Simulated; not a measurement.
System: Li, space group R-3m (No. 166).

Starting cell:
```cif
data_structure
_symmetry_space_group_name_H-M 'P 1'
_symmetry_Int_Tables_number 1
_cell_length_a 7.5023
_cell_length_b 7.5023
_cell_length_c 7.5023
_cell_angle_alpha 23.069
_cell_angle_beta 23.069
_cell_angle_gamma 23.069
_cell_volume 56.91
loop_
_atom_site_label
_atom_site_type_symbol
_atom_site_fract_x
_atom_site_fract_y
_atom_site_fract_z
_atom_site_occupancy
Li1 Li 0.00000 0.00000 0.00000 1
Li2 Li 0.22212 0.22212 0.22212 1
Li3 Li 0.77788 0.77788 0.77788 1
```

How it was computed, with an electronic-structure code: plane-wave DFT, scalar-relativistic PAW made under PBE with cores redone for the functional, no dispersion; the given relaxed cell is scaled uniformly, energy at zero smearing counts from the unscaled cell, pressure at the given Fermi-Dirac smearing is positive in compression. Level: LDA, no spin polarisation.

wave cutoff 420 eV; smearing width 0.1 eV; k mesh 14×14×14.

V(given) is 18.97 Å³/atom.

Predict the energy change per atom and pressure against V/V(given). The V/V(given) takes the values 0.88, 0.92, 0.96, 1.00, 1.04, 1.08, 1.12.

A third-order Birch–Murnaghan fit gives V0 = 18.95 Å³/atom, B0 = 15 GPa and B′ = 3.3. The energy change per atom is 15.12 meV at V/V(given) 0.88 and 11.04 meV at 1.12; the lowest computed point is at V/V(given) 1.00 (0.00 meV), in a single well. The pressure falls from 2.38 GPa at V/V(given) 0.88 to −1.40 GPa at 1.12, and changes sign near 1.00.

```csv
V/V(given),energy change per atom (meV),pressure (GPa)
0.88,15.12,2.38
0.92,6.25,1.44
0.96,1.43,0.66
1.00,0.00,0.01
1.04,1.41,-0.54
1.08,5.22,-1.01
1.12,11.04,-1.40
```

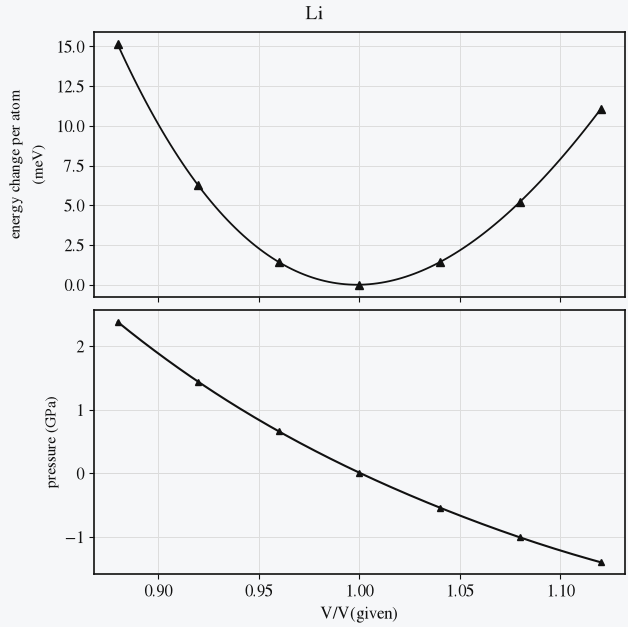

Cost: 7 timed runs behind this (inputs of 3 atoms) needed 3.7 to 4.9 s of wall time each (median 4.5 s), on 2 threads (processor not recorded). The program was a development build.
